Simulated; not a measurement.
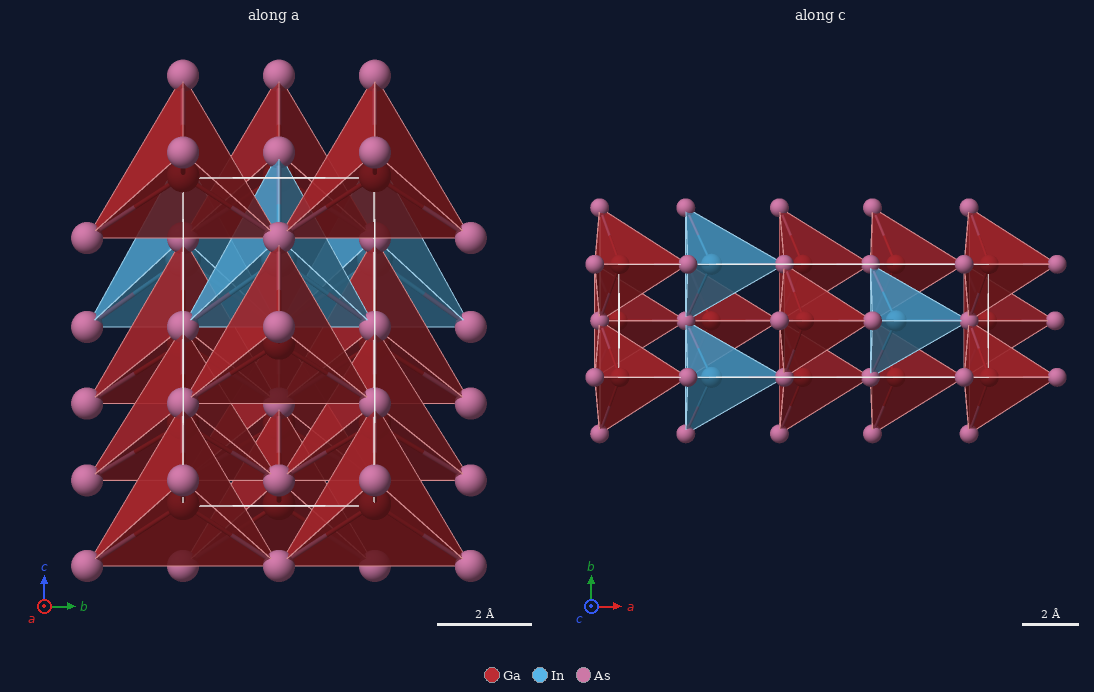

A polyhedral rendering, viewed along the a axis and along the c axis. Lines trace the edges of the conventional unit cell. Some atoms of the next cells are drawn as well.

InGa₃As₄, space group Cm (No. 8), a = 13.55 Å, b = 4.08 Å, c = 7.08 Å, α = 90.00°, β = 99.96°, γ = 90.00°.

The numbers come from an electronic-structure code, difference of finished runs, DFT, PBE, plane waves, PAW, using a cutoff energy of 420 eV.

Question: Predict the gap.

Answer: A semiconductor at this level, with a gap of 0.05 eV.

The cell started as a structure type filled with these elements by a generator (whether the compound takes this form wasn't checked). Earlier steps of the study, as a rule a relaxation of our own, may have changed the cell and positions, so they can lie some per cent off the listed ones. An electronic-structure calculation with the program was run on it.
